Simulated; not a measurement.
Single-point calculation, with input and output: VO₂ (part 3 of 3)

Continued. System: VO₂ (P4₂/mnm, 6 atoms in the cell). Method: DFT, PBE, plane waves, norm-conserving potentials, Ueff = 5.06 eV on V d, spin-polarised; cutoff 420 eV, 4×4×6 k-mesh, Gaussian smearing of 0.0102 eV, collinear spins. The structure is a generated one, with these elements put on the sites of a known structure type; it need not be a known phase.

Geometry of the input (Å; fractional positions):
```
4.4818  0.0000  0.0000
0.0000  4.4818  0.0000
0.0000  0.0000  2.9461
V  0.0000  0.0000  0.0000
V  0.5000  0.5000  0.5000
O  0.3040  0.3040  0.0000
O  0.6960  0.6960  0.0000
O  0.8040  0.1960  0.5000
O  0.1960  0.8040  0.5000
```

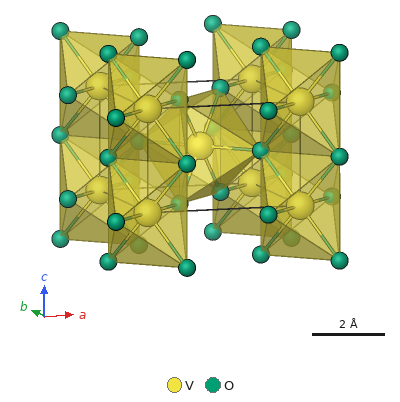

*The input geometry (polyhedral view of the cell of the calculation, seen slightly off an axis; polyhedra are completed across the faces of the cell).*

What the program printed, continued:
```
SCF 1 converged in 63 iterations: F = -5944.281059 eV  dr2 = 1.28e-8
Following the negative reading down, search 1: the free energy F (with its fill's electron-count term) along its direction. At the converged state itself: F - F(close) = -3.274e-11 eV
  point 1 (+, 4.0e-4 eV away): F - F(close) = -1.630e-3 eV
  point 2 (+, 1.6e-3 eV away): F - F(close) = -2.322e-3 eV
  point 3 (+, 6.4e-3 eV away): F - F(close) = -7.819e-3 eV
  point 4 (+, 2.6e-2 eV away): F - F(close) = -1.556e-2 eV
  point 5 (+, 1.0e-1 eV away): F - F(close) = -3.532e-2 eV
  point 6 (+, 4.1e-1 eV away): F - F(close) = -1.514e-1 eV
  point 7 (+, 1.6e0 eV away): F - F(close) = -6.173e-1 eV
  point 8 (+, 6.6e0 eV away): F - F(close) = -1.852e-1 eV
  point 9 (-, 1.0e-1 eV away): F - F(close) = -6.385e-2 eV
  point 10 (-, 4.1e-1 eV away): F - F(close) = -1.043e-1 eV
  point 11 (-, 1.6e0 eV away): F - F(close) = -1.658e-1 eV
  point 12 (-, 6.6e0 eV away): F - F(close) = +1.735e-1 eV
Initial density: handed on by an earlier stage of this run
Starting moments: Σ|m| = 1.8 μB on 2 of 6 sites; this step starts from the density that it was given
Initial wavefunctions: those handed on with the density
iter 1 solved again at ethr=1.52e-3 eV; its pass at ethr=3.10e-3 eV (dr2=7.60e-1 eV) is discarded
SCF iter   1: F=—  HF=-5945.366193 eV  |F-HF|=—  |Δ(HF+E_count)|=         —  Δρ=2.18e-2 (↑1.91e-2 ↓2.18e-2)  dr2=7.65e-1  dr2_m=2.91e-2  M=2.000 μB ∫|m|=2.729 μB  β_m=0.30  ethr=1.52e-3  ⟨swp⟩=1.1  Hψ=8935  notcnv=0
preconditioner: auto → Resta (q_TF=auto, 2.653 Å⁻¹)  ε∞=6.7  [insulator: Δε(μ)=0.857 eV  Ē_g=11.827 eV  σ=0.010 eV  W_gap=1.00  n_scr=18 (ndim 8)  ℏωp=28.1 eV  f_vac=0.000  D(μ)=0.00/eV (n_scr^D=0)  ε∞_Penn≈6.7]
spin=Collinear: Resta preconditioning applied to the charge; magnetization (m = ρ↑ − ρ↓) channel mixes plain (no charge-response kernel on spin).
SCF iter   2: F=—  HF=-5945.255894 eV  |F-HF|=—  |Δ(HF+E_count)|=   1.10e-1  Δρ=1.07e-2 (↑1.07e-2 ↓9.91e-3)  dr2=7.73e-2  dr2_m=2.86e-2  M=2.000 μB ∫|m|=2.607 μB  β_m=0.40  ethr=1.52e-3  ⟨swp⟩=2.4  Hψ=2438  notcnv=0  defer=2
SCF iter   3: F=—  HF=-5945.298900 eV  |F-HF|=—  |Δ(HF+E_count)|=   4.30e-2  Δρ=8.66e-3 (↑8.66e-3 ↓3.56e-3)  dr2=5.53e-3  dr2_m=1.68e-2  M=2.000 μB ∫|m|=2.490 μB  β_m=0.67  ethr=1.55e-4  ⟨swp⟩=2.2  Hψ=2876  notcnv=0  defer=29
SCF iter   4: F=—  HF=-5945.351199 eV  |F-HF|=—  |Δ(HF+E_count)|=   5.23e-2  Δρ=2.15e-3 (↑2.15e-3 ↓7.43e-4)  dr2=9.83e-4  dr2_m=1.06e-3  M=2.000 μB ∫|m|=2.308 μB  β_m=0.85  ethr=1.11e-5  ⟨swp⟩=3.2  Hψ=3974  notcnv=0  defer=35
SCF iter   5: F=—  HF=-5945.352570 eV  |F-HF|=—  |Δ(HF+E_count)|=   1.37e-3  Δρ=5.24e-4 (↑3.56e-4 ↓5.24e-4)  dr2=3.01e-4  dr2_m=2.31e-5  M=2.000 μB ∫|m|=2.271 μB  β_m=0.92  ethr=1.97e-6  ⟨swp⟩=3.0  Hψ=3395  notcnv=0  defer=45
SCF iter   6: F=—  HF=-5945.352541 eV  |F-HF|=—  |Δ(HF+E_count)|=   2.82e-5  Δρ=1.01e-4 (↑1.01e-4 ↓6.56e-5)  dr2=7.95e-6  dr2_m=1.31e-6  M=2.000 μB ∫|m|=2.265 μB  β_m=0.96  ethr=6.02e-7  ⟨swp⟩=1.8  Hψ=2156  notcnv=0  defer=45
iter 7 did not close the SCF: its close was put off for a magnetic moment that had not settled (scf_convergence_deferred on its scf_iter line)
SCF iter   7: F=-5945.352544 eV  HF=-5945.352543 eV  |F-HF|=1.09e-8  |Δ(HF+E_count)|=   2.17e-6  Δρ=1.69e-5 (↑1.69e-5 ↓6.64e-6)  dr2=9.99e-8  dr2_m=4.83e-8  M=2.000 μB ∫|m|=2.264 μB  β_m=0.98  ethr=2.00e-10  ⟨swp⟩=7.1  Hψ=8702  notcnv=0
SCF iter   8: F=-5945.352544 eV  HF=-5945.352544 eV  |F-HF|=1.83e-9  |Δ(HF+E_count)|=   7.74e-8  Δρ=3.79e-6 (↑3.79e-6 ↓1.90e-6)  dr2=3.67e-9  dr2_m=2.62e-9  M=2.000 μB ∫|m|=2.264 μB  ethr=2.00e-10  ⟨swp⟩=2.8  Hψ=6022  notcnv=0
SCF 2 converged in 8 iterations: F = -5945.352544 eV  dr2 = 3.67e-9
The result is that of the SCF that stage 1 started: 1.1 eV lower in free energy than the state whose close was followed first; 63 iterations were spent on what was left
SCF converged after 8 iterations
Magnetization: 2.0000 μB (26.0000 up, 24.0000 down)
Absolute magnetization: 2.2643 μB (∫|ρ↑−ρ↓|)
Spin contamination: 0.0162 ħ² per cell (⟨S²⟩ above its minimum at these occupations)
Per-site moments (μB) at R_I (Å): [(0.7482011638788082, 0.7948072207523219), (0.748201163878807, 0.7948072207523219), (-0.0228150472830782, 0.7948072207523219), (-0.022815047283078312, 0.7948072207523219), (-0.022815047283078264, 0.7948072207523219), (-0.02281504728307831, 0.7948072207523219)]
Free energy (F): -5945.352544 eV
Harris-Foulkes:  -5945.352544 eV  (|F-HF|=1.83e-9)
Internal energy: -5945.352544 eV  (E = F + TS)
E sigma→0 (E₀):  -5945.352544 eV
Fermi energy:    12.742820 eV
--- Per-component energies (eV) ---
  E_band       = -475.370931
  E_kinetic    = 2599.782780
  E_local      = -4421.829293  (includes V_loc(G=0)·N_el)
  E_nonlocal   = -71.932912
  E_hartree    = 1279.606866
  E_xc         = -1291.573978
  E_vxc        = -1140.902042  (∫ρ·V_xc dr)
  E_hubbard    = 7.438852  (on-site DFT+U / exact-exchange correction)
  E_vhub       = 0.298222  (the Hubbard potential's part of the band-sum identity)
  E_ewald      = -4046.844859
  E_smearing   = -0.000000  (= −TS)
  E_closure    = 0.000000  (closes the sum)
  Σ components = -5945.352544   (vs F -5945.352544, Δ=0.00e0)
--- Forces (eV/Å), atoms counted from 1 ---
  atom   1  V      0.00000000    -0.00000000     0.00000000
  atom   2  V      0.00000000     0.00000000     0.00000000
  atom   3  O     -0.79462009    -0.79462009     0.00000000
  atom   4  O      0.79462009     0.79462009     0.00000000
  atom   5  O     -0.79462009     0.79462009     0.00000000
  atom   6  O      0.79462009    -0.79462009     0.00000000
  max |Σ_I F_I| component: 2.22e-16 eV/Å
--- Stress (GPa, compression-positive) ---
       30.711090       0.000000       0.000000
        0.000000      30.711090       0.000000
        0.000000       0.000000      46.282396
  P = ⅓ Tr σ = 35.9015 GPa (359.015 kbar)
--- Band table (eV; the first three rows and the last of 48) ---
  k-point 0 ↑: bands = ["-57.8335", "-57.6554", "-32.5032", "-32.5032", "-32.0698", "-32.0543", "-32.0543", "-31.9283", "-10.3700", "-9.0015", "-8.5887", "-8.5887", "3.4041", "4.0585", "5.9499", "6.9318", "6.9318", "8.0142", "8.0142", "8.6738", "9.5603", "10.1932", "10.3859", "10.5681", "10.5681", "11.3919", "13.9844", "13.9844", "14.0382", "15.2627", "16.3385", "17.4262"]
  k-point 1 ↑: bands = ["-57.7822", "-57.6703", "-32.4663", "-32.4663", "-32.0852", "-32.0595", "-32.0259", "-32.0259", "-10.1368", "-8.9306", "-8.6290", "-8.6290", "3.9214", "4.5531", "6.2837", "6.5451", "6.5451", "7.5553", "8.2574", "8.5881", "8.5881", "10.0494", "10.0494", "10.7520", "10.9260", "11.1911", "14.0342", "14.6205", "14.6205", "15.8208", "16.0429", "18.3719"]
  k-point 2 ↑: bands = ["-57.7040", "-57.6488", "-32.3972", "-32.3972", "-32.2465", "-32.1051", "-31.9694", "-31.9694", "-9.5777", "-8.8480", "-8.7233", "-8.7233", "4.9850", "5.3029", "6.4547", "6.5366", "6.5366", "6.7495", "7.2230", "8.8518", "8.8518", "9.3061", "9.3061", "10.1357", "10.8269", "11.2407", "14.2606", "15.6010", "15.6927", "15.6927", "16.6062", "17.6081"]
  k-point 23 ↓: bands = ["-56.8253", "-56.8253", "-31.9572", "-31.9572", "-31.1727", "-31.1727", "-30.7617", "-30.7617", "-8.9524", "-8.9524", "-8.9092", "-8.9092", "5.5496", "5.5496", "5.7811", "5.7811", "7.0379", "7.0379", "8.0198", "8.0198", "9.8763", "9.8763", "10.3899", "10.3899", "15.5924", "15.5924", "15.7651", "15.7651", "16.9617", "16.9617", "18.4015", "18.4015"]
Occupation matrices written to [file]
```

Results in brief:

```json
{"quantity": "outcome", "value": "converged"}
{"quantity": "space group (tolerance 0.01 Å)", "value": "P4₂/mnm (136)"}
{"quantity": "electrons treated", "value": "50"}
{"quantity": "free energy", "value": "−5945.3525 eV"}
{"quantity": "Fermi energy", "value": "12.743 eV"}
{"quantity": "gap on the k-point mesh", "value": "1.87 eV"}
{"quantity": "net moment of the cell", "value": "2.00 μB"}
{"quantity": "integrated absolute moment", "value": "2.26 μB"}
{"quantity": "pressure", "value": "35.90 GPa"}
{"quantity": "largest force (length of the vector)", "value": "1.124 eV/Å"}
{"quantity": "hardware", "value": "1 thread of AMD EPYC (Zen 3), 192 GiB of memory available, shared host"}
{"quantity": "wall time", "value": "40 s"}
{"quantity": "peak memory", "value": "0.4 GiB"}
```

Remarks:

Settings noted for this run: hamiltonian.pseudopotentials set to {"kind": "nc"} (from {"kind": "paw"}). The electronic state found may not be the lowest one. Warnings of the run: the cutoff is below the recommended one; a screening estimate came out negative during mixing.
